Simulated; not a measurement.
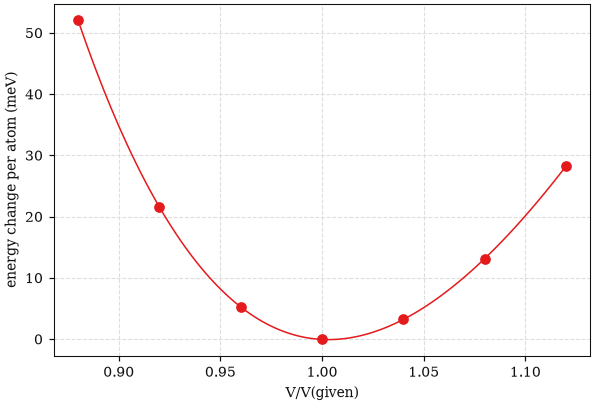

Plotted: energy change per atom against V/V(given).

How it was computed, with an electronic-structure code: plane-wave DFT, scalar-relativistic PAW made under PBE with cores redone for the functional, no dispersion; the given relaxed cell is scaled uniformly, energy at zero smearing counts from the unscaled cell, pressure at the given Fermi-Dirac smearing is positive in compression. Level: revPBE, no spin polarisation.

Q: For which of these solids was it computed?
A. In, P6/mmm (No. 191), 28.9 Å³/atom
B. Na, Fm-3m (No. 225), 39.4 Å³/atom
C. Ni, Fd-3m (No. 227), 17.0 Å³/atom

A: A, In: energy change per atom from 0.00 meV to 52.06 meV, V0 28.97 Å³/atom, B0 29.1 GPa. The others give: Na, energy change per atom from 0.00 meV to 14.95 meV, V0 39.4 Å³/atom, B0 6.95 GPa; Ni, energy change per atom from 0.00 meV to 76.78 meV, V0 16.94 Å³/atom, B0 83.8 GPa.

For Ni, limits of the calculation: held non-magnetic: a magnetic state may lie lower.

Timing: 21 timed runs behind this (revPBE equation of state) took 1.6 to 5.7 s of wall time each (median 2.6 s), on 2 threads (processor not recorded). The program was a development build.
